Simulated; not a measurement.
**Run report: CaMoO₄, geometry relaxation (part 3 of 3)**

CaMoO₄ (I4₁/amd, 12 atoms in the cell); DFT PBE, scalar-relativistic, plane waves, PAW, no spin polarisation; cutoff 420 eV, 4×4×4 k-mesh, Gaussian smearing of 0.1 eV. The structure was made by swapping elements on the sites of another compound; it need not be a known phase. It belongs to a series of runs on one base structure; here: zircon type (I4_1/amd, No. 141).

Geometry of the input (Å; fractional positions):
```
-3.5131  3.5131  3.1814
3.5131  -3.5131  3.1814
3.5131  3.5131  -3.1814
Ca 0.2500  0.7500  0.5000
Ca 0.5000  0.5000  0.0000
Mo 0.7500  0.2500  0.5000
Mo 0.0000  0.0000  0.0000
O  0.1368  0.3211  0.8157
O  0.0711  0.7554  0.6843
O  0.5054  0.3211  0.1843
O  0.0711  0.3868  0.3157
O  0.6132  0.9289  0.6843
O  0.6789  0.8632  0.1843
O  0.2446  0.9289  0.3157
O  0.6789  0.4946  0.8157
```

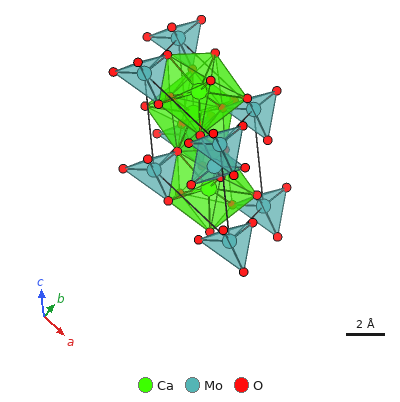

Figure 1. The geometry at step 13 of the log (polyhedral view of the cell of the calculation, seen slightly off an axis; polyhedra are completed across the faces of the cell).

Trajectory as extended XYZ, continued
```
12
Lattice="-3.4166 3.4166 3.8922 3.4166 -3.4166 3.8922 3.4166 3.4166 -3.8922" Properties=species:S:1:pos:R:3:forces:R:3 step=7 energy=-18090.15976 pressure_GPa=-2.31
Ca    3.4166    0.0000    1.9461    0.0000   0.0000   0.0000
Ca    0.0000    0.0000    3.8922    0.0000   0.0000   0.0000
Mo    0.0000    3.4166    1.9461    0.0000   0.0000   0.0000
Mo    0.0000    0.0000    0.0000    0.0000   0.0000   0.0000
O     3.4166    1.7158   -1.4010    0.0000  -0.1793   1.1501
O     5.1174    0.0000    0.5451    0.1793   0.0000   1.1501
O     0.0000    1.7008    2.4912    0.0000   0.1793   1.1501
O     1.7158    0.0000    0.5451   -0.1793   0.0000   1.1501
O     3.4166    1.7008    3.3471    0.0000   0.1793  -1.1501
O     1.7008    0.0000    5.2932    0.1793   0.0000  -1.1501
O     3.4166   -1.7008    3.3471    0.0000  -0.1793  -1.1501
O     1.7158    3.4166    1.4010   -0.1793   0.0000  -1.1501
12
Lattice="-3.4969 3.4969 4.0016 3.4969 -3.4969 4.0016 3.4969 3.4969 -4.0016" Properties=species:S:1:pos:R:3:forces:R:3 step=8 energy=-18091.64539 pressure_GPa=-8.23
Ca    3.4969    0.0000    2.0008    0.0000   0.0000   0.0000
Ca    0.0000    0.0000    4.0016    0.0000   0.0000   0.0000
Mo    0.0000    3.4969    2.0008    0.0000   0.0000   0.0000
Mo    0.0000    0.0000    0.0000    0.0000   0.0000   0.0000
O     3.4969    1.6329   -1.2533    0.0000  -0.7337   0.8269
O     5.3610    0.0000    0.7475    0.7337   0.0000   0.8269
O     0.0000    1.8641    2.7483    0.0000   0.7337   0.8269
O     1.6329    0.0000    0.7475   -0.7337   0.0000   0.8269
O     3.4969    1.8641    3.2541    0.0000   0.7337  -0.8269
O     1.8641    0.0000    5.2549    0.7337   0.0000  -0.8269
O     3.4969   -1.8641    3.2541    0.0000  -0.7337  -0.8269
O     1.6329    3.4969    1.2533   -0.7337   0.0000  -0.8269
12
Lattice="-3.5532 3.5532 3.8516 3.5532 -3.5532 3.8516 3.5532 3.5532 -3.8516" Properties=species:S:1:pos:R:3:forces:R:3 step=9 energy=-18093.68441 pressure_GPa=-5.84
Ca    3.5532    0.0000    1.9258    0.0000   0.0000   0.0000
Ca    0.0000    0.0000    3.8516    0.0000   0.0000   0.0000
Mo    0.0000    3.5532    1.9258    0.0000   0.0000   0.0000
Mo    0.0000    0.0000    0.0000    0.0000   0.0000   0.0000
O     3.5532    1.5355   -1.0147    0.0000  -0.6686   0.4773
O     5.5710    0.0000    0.9111    0.6686   0.0000   0.4773
O     0.0000    2.0177    2.8368    0.0000   0.6686   0.4773
O     1.5355    0.0000    0.9111   -0.6686   0.0000   0.4773
O     3.5532    2.0177    2.9405    0.0000   0.6686  -0.4773
O     2.0177    0.0000    4.8663    0.6686   0.0000  -0.4773
O     3.5532   -2.0177    2.9405    0.0000  -0.6686  -0.4773
O     1.5355    3.5532    1.0147   -0.6686   0.0000  -0.4773
12
Lattice="-3.5816 3.5816 3.6955 3.5816 -3.5816 3.6955 3.5816 3.5816 -3.6955" Properties=species:S:1:pos:R:3:forces:R:3 step=10 energy=-18094.84851 pressure_GPa=-1.94
Ca    3.5816    0.0000    1.8478    0.0000   0.0000   0.0000
Ca    0.0000    0.0000    3.6955    0.0000   0.0000   0.0000
Mo    0.0000    3.5816    1.8478    0.0000   0.0000   0.0000
Mo    0.0000    0.0000    0.0000    0.0000   0.0000   0.0000
O     3.5816    1.4537   -0.8395    0.0000   0.0299   0.5260
O     5.7095    0.0000    1.0083   -0.0299   0.0000   0.5260
O     0.0000    2.1279    2.8560    0.0000  -0.0299   0.5260
O     1.4537    0.0000    1.0083    0.0299   0.0000   0.5260
O     3.5816    2.1279    2.6873    0.0000  -0.0299  -0.5260
O     2.1279    0.0000    4.5351   -0.0299   0.0000  -0.5260
O     3.5816   -2.1279    2.6873    0.0000   0.0299  -0.5260
O     1.4537    3.5816    0.8395    0.0299   0.0000  -0.5260
12
Lattice="-3.6105 3.6105 3.5409 3.6105 -3.6105 3.5409 3.6105 3.6105 -3.5409" Properties=species:S:1:pos:R:3:forces:R:3 step=11 energy=-18095.44071 pressure_GPa=-0.27
Ca    3.6105    0.0000    1.7704    0.0000   0.0000   0.0000
Ca    0.0000    0.0000    3.5409    0.0000   0.0000   0.0000
Mo    0.0000    3.6105    1.7704    0.0000   0.0000   0.0000
Mo    0.0000    0.0000    0.0000    0.0000   0.0000   0.0000
O     3.6105    1.4180   -0.7140    0.0000   0.1204   0.3741
O     5.8030    0.0000    1.0564   -0.1204   0.0000   0.3741
O     0.0000    2.1925    2.8268    0.0000  -0.1204   0.3741
O     1.4180    0.0000    1.0564    0.1204   0.0000   0.3741
O     3.6105    2.1925    2.4845    0.0000  -0.1204  -0.3741
O     2.1925    0.0000    4.2549   -0.1204   0.0000  -0.3741
O     3.6105   -2.1925    2.4845    0.0000   0.1204  -0.3741
O     1.4180    3.6105    0.7140    0.1204   0.0000  -0.3741
12
Lattice="-3.6593 3.6593 3.3850 3.6593 -3.6593 3.3850 3.6593 3.6593 -3.3850" Properties=species:S:1:pos:R:3:forces:R:3 step=12 energy=-18095.76340 pressure_GPa=0.82
Ca    3.6593    0.0000    1.6925    0.0000   0.0000   0.0000
Ca    0.0000    0.0000    3.3850    0.0000   0.0000   0.0000
Mo    0.0000    3.6593    1.6925    0.0000   0.0000   0.0000
Mo    0.0000    0.0000    0.0000    0.0000   0.0000   0.0000
O     3.6593    1.3959   -0.6080    0.0000   0.2294   0.2609
O     5.9227    0.0000    1.0845   -0.2294   0.0000   0.2609
O     0.0000    2.2634    2.7770    0.0000  -0.2294   0.2609
O     1.3959    0.0000    1.0845    0.2294   0.0000   0.2609
O     3.6593    2.2634    2.3005    0.0000  -0.2294  -0.2609
O     2.2634    0.0000    3.9931   -0.2294   0.0000  -0.2609
O     3.6593   -2.2634    2.3005    0.0000   0.2294  -0.2609
O     1.3959    3.6593    0.6080    0.2294   0.0000  -0.2609
12
Lattice="-3.6887 3.6887 3.3214 3.6887 -3.6887 3.3214 3.6887 3.6887 -3.3214" Properties=species:S:1:pos:R:3:forces:R:3 step=13 energy=-18095.74922 pressure_GPa=-2.12 accepted=F
Ca    3.6887    0.0000    1.6607    0.0000   0.0000   0.0000
Ca    0.0000    0.0000    3.3214    0.0000   0.0000   0.0000
Mo    0.0000    3.6887    1.6607    0.0000   0.0000   0.0000
Mo    0.0000    0.0000    0.0000    0.0000   0.0000   0.0000
O     3.6887    1.3837   -0.5276    0.0000  -0.3589  -0.5444
O     5.9937    0.0000    1.1331    0.3589   0.0000  -0.5444
O     0.0000    2.3050    2.7938    0.0000   0.3589  -0.5444
O     1.3837    0.0000    1.1331   -0.3589   0.0000  -0.5444
O     3.6887    2.3050    2.1883    0.0000   0.3589   0.5444
O     2.3050    0.0000    3.8490    0.3589   0.0000   0.5444
O     3.6887   -2.3050    2.1883    0.0000  -0.3589   0.5444
O     1.3837    3.6887    0.5276   -0.3589   0.0000   0.5444
12
Lattice="-3.6751 3.6751 3.3532 3.6751 -3.6751 3.3532 3.6751 3.6751 -3.3532" Properties=species:S:1:pos:R:3:forces:R:3 step=14 energy=-18095.79722 pressure_GPa=0.36
Ca    3.6751    0.0000    1.6766    0.0000   0.0000   0.0000
Ca    0.0000    0.0000    3.3532    0.0000   0.0000   0.0000
Mo    0.0000    3.6751    1.6766    0.0000   0.0000   0.0000
Mo    0.0000    0.0000    0.0000    0.0000   0.0000   0.0000
O     3.6751    1.3964   -0.5878    0.0000   0.1216   0.1496
O     5.9538    0.0000    1.0888   -0.1216   0.0000   0.1496
O     0.0000    2.2787    2.7654    0.0000  -0.1216   0.1496
O     1.3964    0.0000    1.0888    0.1216   0.0000   0.1496
O     3.6751    2.2787    2.2644    0.0000  -0.1216  -0.1496
O     2.2787    0.0000    3.9410   -0.1216   0.0000  -0.1496
O     3.6751   -2.2787    2.2644    0.0000   0.1216  -0.1496
O     1.3964    3.6751    0.5878    0.1216   0.0000  -0.1496
12
Lattice="-3.6864 3.6864 3.3104 3.6864 -3.6864 3.3104 3.6864 3.6864 -3.3104" Properties=species:S:1:pos:R:3:forces:R:3 step=15 energy=-18095.81436 pressure_GPa=0.32
Ca    3.6864    0.0000    1.6552    0.0000   0.0000   0.0000
Ca    0.0000    0.0000    3.3104    0.0000   0.0000   0.0000
Mo    0.0000    3.6864    1.6552    0.0000   0.0000   0.0000
Mo    0.0000    0.0000    0.0000    0.0000   0.0000   0.0000
O     3.6864    1.3960   -0.5604    0.0000  -0.0180  -0.0052
O     5.9768    0.0000    1.0948    0.0180   0.0000  -0.0052
O     0.0000    2.2904    2.7500    0.0000   0.0180  -0.0052
O     1.3960    0.0000    1.0948   -0.0180   0.0000  -0.0052
O     3.6864    2.2904    2.2156    0.0000   0.0180   0.0052
O     2.2904    0.0000    3.8708    0.0180   0.0000   0.0052
O     3.6864   -2.2904    2.2156    0.0000  -0.0180   0.0052
O     1.3960    3.6864    0.5604   -0.0180   0.0000   0.0052
12
Lattice="-3.6913 3.6913 3.3164 3.6913 -3.6913 3.3164 3.6913 3.6913 -3.3164" Properties=species:S:1:pos:R:3:forces:R:3 step=16 energy=-18095.81271 pressure_GPa=-0.02
Ca    3.6913    0.0000    1.6582    0.0000   0.0000   0.0000
Ca    0.0000    0.0000    3.3164    0.0000   0.0000   0.0000
Mo    0.0000    3.6913    1.6582    0.0000   0.0000   0.0000
Mo    0.0000    0.0000    0.0000    0.0000   0.0000   0.0000
O     3.6913    1.3953   -0.5623    0.0000   0.0062   0.0025
O     5.9872    0.0000    1.0959   -0.0062   0.0000   0.0025
O     0.0000    2.2959    2.7541    0.0000  -0.0062   0.0025
O     1.3953    0.0000    1.0959    0.0062   0.0000   0.0025
O     3.6913    2.2959    2.2205    0.0000  -0.0062  -0.0025
O     2.2959    0.0000    3.8787   -0.0062   0.0000  -0.0025
O     3.6913   -2.2959    2.2205    0.0000   0.0062  -0.0025
O     1.3953    3.6913    0.5623    0.0062   0.0000  -0.0025
12
Lattice="-3.6913 3.6913 3.3164 3.6913 -3.6913 3.3164 3.6913 3.6913 -3.3164" Properties=species:S:1:pos:R:3:forces:R:3 step=17 energy=-18095.99352 pressure_GPa=1.49
Ca    3.6913    0.0000    1.6582    0.0000   0.0000   0.0000
Ca    0.0000    0.0000    3.3164    0.0000   0.0000   0.0000
Mo    0.0000    3.6913    1.6582    0.0000   0.0000   0.0000
Mo    0.0000    0.0000    0.0000    0.0000   0.0000   0.0000
O     3.6913    1.3953   -0.5623    0.0000   0.0097   0.0054
O     5.9872    0.0000    1.0959   -0.0097   0.0000   0.0054
O     0.0000    2.2959    2.7541    0.0000  -0.0097   0.0054
O     1.3953    0.0000    1.0959    0.0097   0.0000   0.0054
O     3.6913    2.2959    2.2205    0.0000  -0.0097  -0.0054
O     2.2959    0.0000    3.8787   -0.0097   0.0000  -0.0054
O     3.6913   -2.2959    2.2205    0.0000   0.0097  -0.0054
O     1.3953    3.6913    0.5623    0.0097   0.0000  -0.0054
12
Lattice="-3.7149 3.7149 3.3296 3.7149 -3.7149 3.3296 3.7149 3.7149 -3.3296" Properties=species:S:1:pos:R:3:forces:R:3 step=18 energy=-18095.99859 pressure_GPa=0.20
Ca    3.7149    0.0000    1.6648    0.0000   0.0000   0.0000
Ca    0.0000    0.0000    3.3296    0.0000   0.0000   0.0000
Mo    0.0000    3.7149    1.6648    0.0000   0.0000   0.0000
Mo    0.0000    0.0000    0.0000    0.0000   0.0000   0.0000
O     3.7149    1.3984   -0.5687    0.0000  -0.0029   0.0008
O     6.0315    0.0000    1.0960    0.0029   0.0000   0.0008
O     0.0000    2.3166    2.7608    0.0000   0.0029   0.0008
O     1.3984    0.0000    1.0960   -0.0029   0.0000   0.0008
O     3.7149    2.3166    2.2335    0.0000   0.0029  -0.0008
O     2.3166    0.0000    3.8983    0.0029   0.0000  -0.0008
O     3.7149   -2.3166    2.2335    0.0000  -0.0029  -0.0008
O     1.3984    3.7149    0.5687   -0.0029   0.0000  -0.0008
12
Lattice="-3.7149 3.7149 3.3296 3.7149 -3.7149 3.3296 3.7149 3.7149 -3.3296" Properties=species:S:1:pos:R:3:forces:R:3 step=19 energy=-18096.01037 pressure_GPa=0.23
Ca    3.7149    0.0000    1.6648    0.0000   0.0000   0.0000
Ca    0.0000    0.0000    3.3296    0.0000   0.0000   0.0000
Mo    0.0000    3.7149    1.6648    0.0000   0.0000   0.0000
Mo    0.0000    0.0000    0.0000    0.0000   0.0000   0.0000
O     3.7149    1.3984   -0.5687    0.0000  -0.0027   0.0010
O     6.0315    0.0000    1.0960    0.0027   0.0000   0.0010
O     0.0000    2.3166    2.7608    0.0000   0.0027   0.0010
O     1.3984    0.0000    1.0960   -0.0027   0.0000   0.0010
O     3.7149    2.3166    2.2335    0.0000   0.0027  -0.0010
O     2.3166    0.0000    3.8983    0.0027   0.0000  -0.0010
O     3.7149   -2.3166    2.2335    0.0000  -0.0027  -0.0010
O     1.3984    3.7149    0.5687   -0.0027   0.0000  -0.0010
```

Results in brief

| quantity | value |
| --- | --- |
| outcome | converged |
| space group (tolerance 0.01 Å) | I4₁/amd (141) |
| electrons treated | 96 |
| free energy | −18096.0104 eV |
| Fermi energy | 6.393 eV |
| gap on the k-point mesh | 3.75 eV |
| pressure | 0.23 GPa |
| final volume | 183.80 Å³ |
| largest force (length of the vector) at the end | 0.003 eV/Å |
| final cell | a = 6.220 Å, b = 6.220 Å, c = 6.220 Å, α = 106.65°, β = 106.65°, γ = 115.27° |
| wall time | 3.1 min |
| peak memory | 0.48 GiB |

Hardware used: one thread of Arm Neoverse V2. The host was shared, and the program was a development build.
